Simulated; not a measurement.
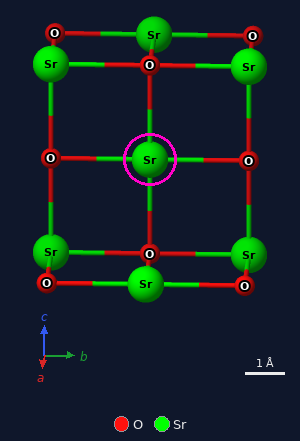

Perfect SrO. Style: ball-and-stick. Shown: the atoms within 4.6 Å of one point, in a slice 4.2 Å thick across the line of sight, from a free direction.

Theory: DFT, PBEsol, PAW, plane waves. Set-up: plane-wave cutoff 420 eV; k-point mesh 1 × 1 × 1; mesh shifted by (0.25, 0.25, 0.25); collinear spin. Fermi-Dirac smearing of 0.01 eV. A uniform background neutralises the charged cell. The axes drawn are those of the host's conventional cell.

A strontium atom is replaced by oxygen at the ringed place, in charge state +2. The supercell has 64 sites, and the atoms are relaxed at the host's cell.

Predict the relaxed surroundings of the defect.

Answer. In the host the Sr atom has 6 O at 2.56 Å; the O atom ends with 1 O at 1.36 Å. Of the host's atoms, an oxygen atom moves furthest from its site, by 0.23 Å. The O atom itself moves about 1.39 Å from where it was put, the exact value depending on how a shift of the host is counted. The cell's net moment is 4.00 μB.

The relaxed defect, seen from the same direction:

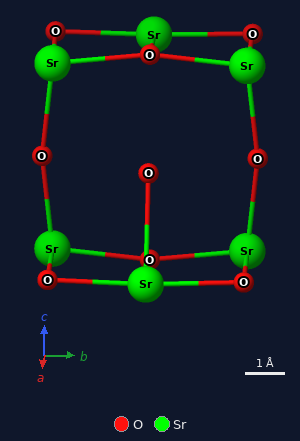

Limits of the set-up: the cell is charged, on a uniform background, and energies carry no finite-size correction.

Time and hardware: the PBEsol relaxation behind this (64 atoms in its input) needed 29 s on one NVIDIA GB300 GPU, with 8 threads of Arm Neoverse V2. The command was `dft run in.yaml --threads 8 --pin off --max-ram 118750MiB --runs-dir r --events-out ev --progress --plain --backend cuda --devices 0,`. The machine was shared, and the program was a development build.
